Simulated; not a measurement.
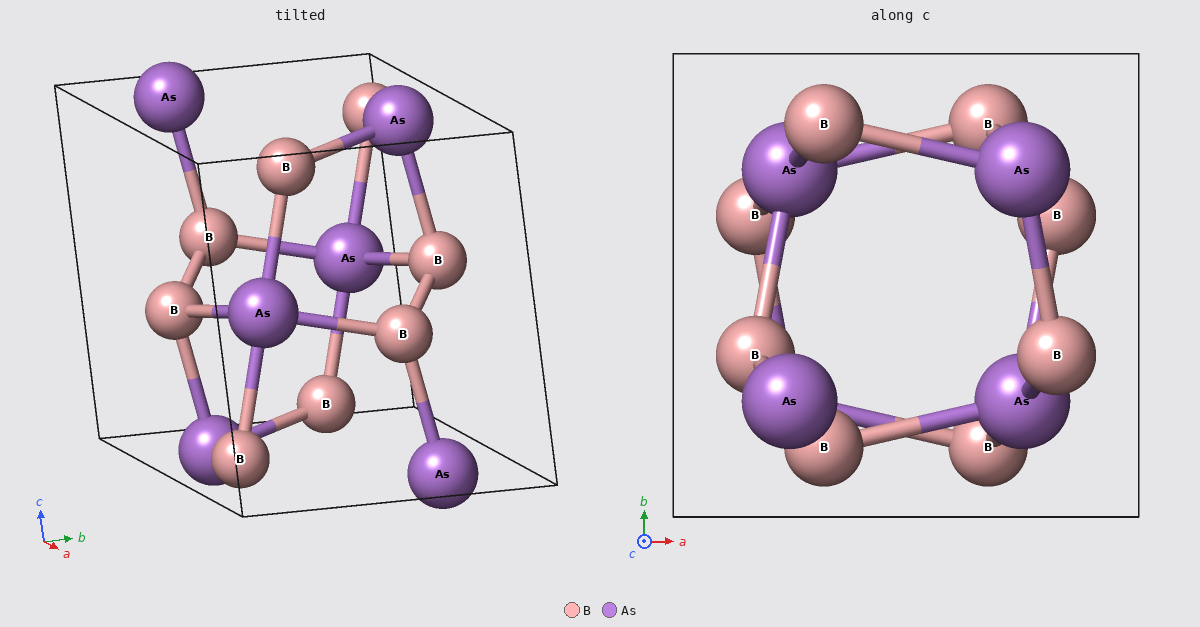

An orthographic ball-and-stick view of the structure, slightly off an axis and along the c axis. Lines trace the edges of the conventional unit cell. Cell: a = 5.42 Å, b = 5.12 Å, c = 5.33 Å, α = 90.00°, β = 108.53°, γ = 90.00°.

The cell started as a structure type filled with these elements by a generator (whether the compound takes this form wasn't checked). Earlier steps of the study may have refined or changed the cell and positions. A calculation with the program used it as input.

Q: What is this?

A: Chemical formula B$_{2}$As. It belongs to space group C2/c (No. 15) and has a base-centred monoclinic lattice. Content of the cell: 8 B, 4 As (Z = 4). The B atoms are each bonded to three As and one B in a distorted tetrahedral arrangement (about 2.2 to 2.3 Å to As, 1.7 Å to B). Each As atom has six B at about 2.2 to 2.3 Å around it. The bonds build a three-dimensional framework.

Theory: DFT PBE, scalar-relativistic, plane waves, PAW. Numerical settings: a plane-wave cutoff of 420 eV, k-points about 0.17 Å⁻¹ apart, Gaussian smearing of 0.1 eV, no spin polarisation.

Q: Predict the gap.

A: No gap: in this calculation bands cross the Fermi level.

Q: Give the Bader charge of each element.

A: B +0.03 e; As -0.06 e.

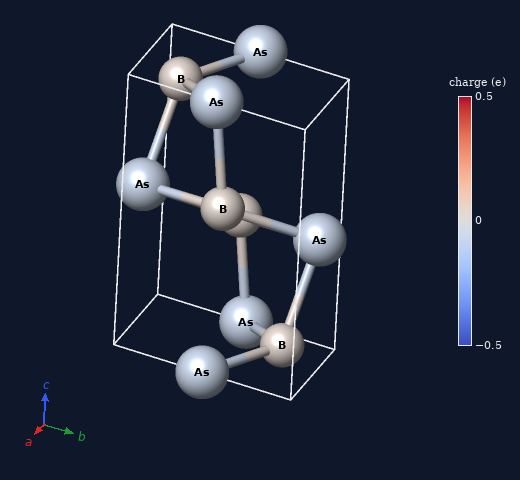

The atoms coloured by those charges. The run's cell of 6 atoms is drawn, so axes and origin can differ from the first picture.

Q: Do the forces and the stress vanish for this geometry?

A: Yes. All forces vanish to within 0.01 eV/Å. The pressure is 0.0 GPa, close to zero.

The PBE single point behind this (6 atoms in its input) needed 2.7 min on one thread of Arm Neoverse V1, with a peak memory of 0.82 GiB. Command: `dft run input.yaml --threads 1 --pin off --max-ram 2560MiB --backend cpu --events-out ev --progress --plain --runs-dir out`. The host was shared, so the time is rough. The program was a development build.
